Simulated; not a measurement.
HN2Cl: several calculations on one system

**1. Relaxation**

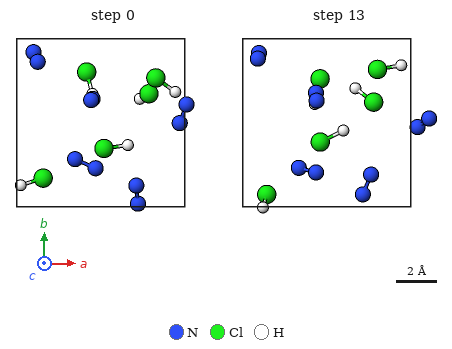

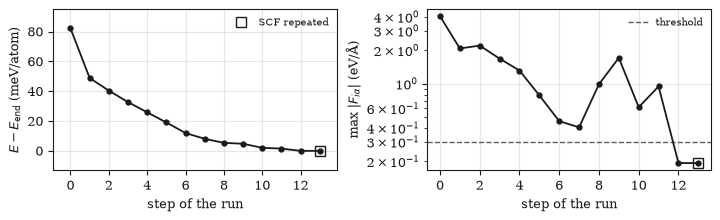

First and last geometry of a relaxation of an amorphous cell of composition HN2Cl, with the history of the run. The picture is a ball-and-stick view of the cell of the calculation, seen along the c axis.

The cell holds 5 N2 + 5 HCl. The run prepares the start of a later molecular dynamics calculation, from a guessed geometry.

Computed with DFT PBEsol, scalar-relativistic, plane waves, PAW.

The input:
```yaml
accuracy: low
crystal:
  lattice:
    - [8.431983, 0.0, 0.0]
    - [0.0, 8.431983, 0.0]
    - [0.0, 0.0, 8.431983]
  atoms:
    - { symbol: "N", position: [0.1004215, 0.9202338, 0.3488472] }
    - { symbol: "N", position: [0.1253771, 0.863025, 0.4674362] }
    - { symbol: "N", position: [0.7121761, 0.1265324, 0.5998207] }
    - { symbol: "N", position: [0.7218567, 0.0189061, 0.5205625] }
    - { symbol: "N", position: [0.3475682, 0.2836755, 0.7311836] }
    - { symbol: "N", position: [0.4697569, 0.2293888, 0.7221347] }
    - { symbol: "N", position: [0.4433124, 0.6353339, 0.7447361] }
    - { symbol: "N", position: [0.4517523, 0.6422064, 0.6111676] }
    - { symbol: "N", position: [0.9703721, 0.4980687, 0.9307576] }
    - { symbol: "N", position: [1.0107795, 0.6093442, 0.993559] }
    - { symbol: Cl, position: [0.5197362, 0.3474457, 0.2856189] }
    - { symbol: H, position: [0.6620641, 0.3672496, 0.2366911] }
    - { symbol: Cl, position: [0.1580216, 0.1707828, -0.0102639] }
    - { symbol: H, position: [0.0245876, 0.1285288, 0.0485011] }
    - { symbol: Cl, position: [0.7870774, 0.6728394, 0.2526001] }
    - { symbol: H, position: [0.7326746, 0.6426597, 0.114134] }
    - { symbol: Cl, position: [0.4167869, 0.8018427, 0.0425303] }
    - { symbol: H, position: [0.4510304, 0.6716891, 0.1127497] }
    - { symbol: Cl, position: [0.8282662, 0.7670479, 0.7543188] }
    - { symbol: H, position: [0.9437917, 0.6836259, 0.7019929] }
basis:
  ecutwfc: 420.0
kpoints:
  mp_grid: { grid: [1, 1, 1] }
hamiltonian:
  xc: pbesol
scf:
  occupations: { method: fermi_dirac, width: 0.05 }
  lower_state_search: "off"
relax:
  f_tol: 0.3
  max_steps: 15
  adjacent_minimum: "off"
```

Command:
```bash
dft run input.yaml --threads 1 --pin off --max-ram 3072MiB --backend cpu --events-out ev --progress --plain --runs-dir out
```

Did the run converge, and what did it change?

Answer. It converged. The atom that moves furthest is H14 (1.53 Å along [2 −3 2]). Largest moves by element: H 1.53 Å, N 1.21 Å, Cl 0.83 Å. The cell doesn't change. Near-neighbour distances that change, for instance: Cl15–H16 1.280 → 1.336 Å, Cl11–H12 1.280 → 1.332 Å, N1–N2 1.130 → 1.100 Å, Cl13–H14 1.280 → 1.300 Å. Over 12 accepted moves (13 points after the start) the energy falls by 82.2 meV per atom. Largest force component left free by the constraints: 4.1 eV/Å at the start, 0.19 eV/Å at the end. 1 step only repeated the SCF at the same geometry. The run took 39 s on 1 thread of Arm Neoverse V2, on a shared host, peak memory 0.49 GiB.

```csv
step,"E − E(0), meV/atom","largest force component, eV/Å",note
0,0.00,4.0702,
1,-33.34,2.0807,
2,-41.77,2.2068,
3,-49.46,1.6862,
4,-56.32,1.3161,
5,-63.14,0.7869,
6,-70.23,0.4607,
7,-74.11,0.4052,
8,-76.79,0.9903,
9,-77.41,1.7118,
10,-80.14,0.6150,
11,-80.65,0.9458,
12,-82.18,0.1933,
13,-82.18,0.1929,"same geometry, SCF repeated"
```

Limits of the set-up: the program's low-accuracy preset was used; the periodic images lie only 8.4 Å apart, so the values are limited by the cell's size.

**2. Dynamics**

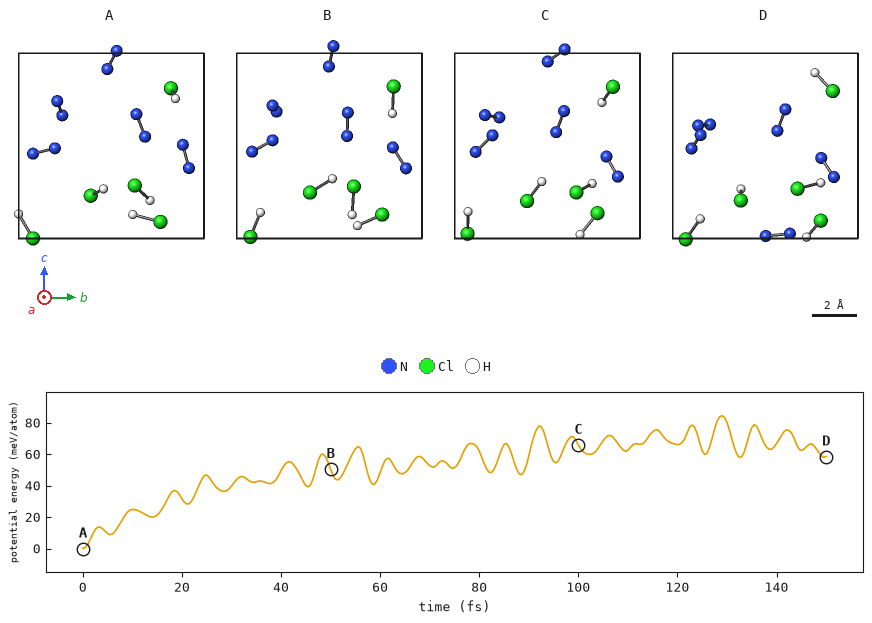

Molecular dynamics of a periodic cell with 5 N2 + 5 HCl at 0.893 g/cm³, 150 fs long. Frames (A at 0 fs, B at 50 fs, C at 100 fs, D at 150 fs) and the history of the run. Style: ball-and-stick. Shown: the simulation cell, along the a axis. Atoms that leave the cell re-enter on the other side.

The calculation used an electronic-structure code, DFT PBEsol, scalar-relativistic, plane waves, PAW. Run with plane-wave cutoff 420 eV; k-point mesh 1 × 1 × 1; Fermi-Dirac smearing 0.05 eV; low-accuracy preset; Langevin thermostat (NVT); set temperature 1000 K; time step 0.5 fs; friction 0.02 per fs.

### What happens in this trajectory?

Over the second half the temperature averages 796 K (spread ±91 K). The potential energy in the second half lies on average 65.8 meV per atom above the first frame. In the second half of the run the atoms are, in the root-mean-square, this far from where they began (common drift taken out): H 1.51 Å, N 0.85 Å, Cl 0.47 Å. The heavy atoms stay within a fraction of a molecule's size of their starting places, while the hydrogen atoms travel further, as molecules turn; so short a run doesn't tell a liquid from a solid.

Limits of the set-up: the program's low-accuracy preset was used; the periodic images lie only 8.4 Å apart, so the values are limited by the cell's size.

Cost: 12 min on 1 thread of Arm Neoverse V2, on a shared host, peak memory 0.54 GiB.

**3. Dynamics**

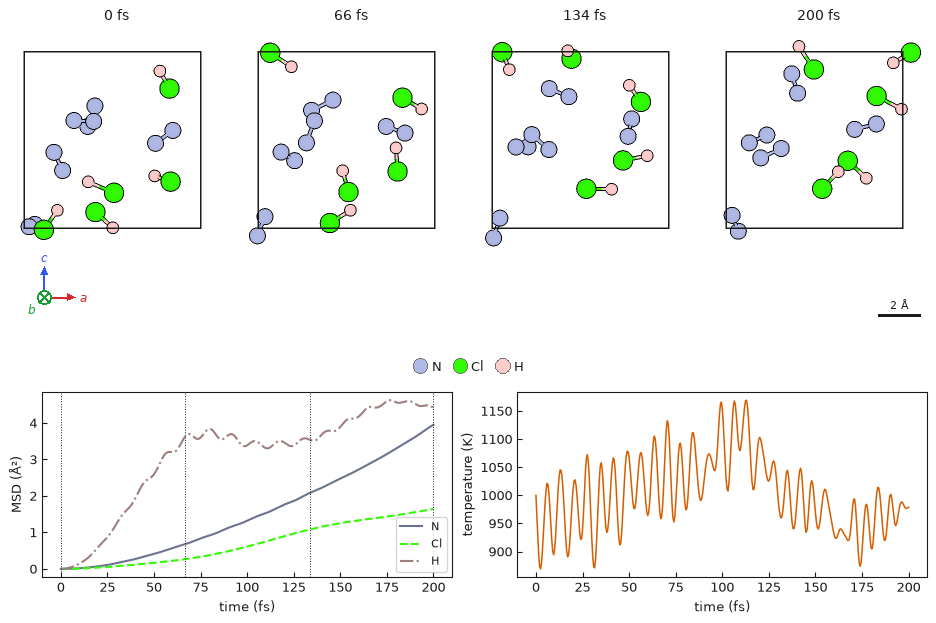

A Born-Oppenheimer molecular dynamics run of a periodic cell with 5 N2 + 5 HCl at 0.893 g/cm³, 200 fs long. It starts from the last geometry of an earlier run, with fresh velocities. Frames and the history of the run. A ball-and-stick model of the simulation cell, seen along the b axis. Atoms that leave the cell re-enter on the other side.

These are results of DFT PBEsol, scalar-relativistic, plane waves, PAW, not measurements. Run with plane-wave cutoff 420 eV; k-point mesh 1 × 1 × 1; Fermi-Dirac smearing 0.05 eV; low-accuracy preset; Nosé-Hoover thermostat (NVT); set temperature 1000 K; time step 0.5 fs; thermostat time 100.0 fs.

Q: Describe the run.

A: Over the second half the temperature averages 1000 K (spread ±66 K). The potential energy in the second half lies on average 2.9 meV per atom below the first frame. In the second half of the run the atoms are, in the root-mean-square, this far from where they began (common drift taken out): H 1.99 Å, N 1.59 Å, Cl 1.09 Å. The molecules turn and drift from their places. The conserved quantity stays between −0.061 and 0.23 meV per atom of its start. A straight-line fit has a slope that amounts to −0.0078 meV per atom over 200 fs (under 0.1 % of the mean kinetic energy), and the ripple about it is 0.8 % of the kinetic energy's fluctuation. With a drift under 2 % and a ripple under 7 %, the integration is accurate.

Limits of the set-up: the program's low-accuracy preset was used; the periodic images lie only 8.4 Å apart, so the values are limited by the cell's size.

The run took 15 min on 1 thread of Arm Neoverse V2, with other jobs on the host, peak memory 0.54 GiB.
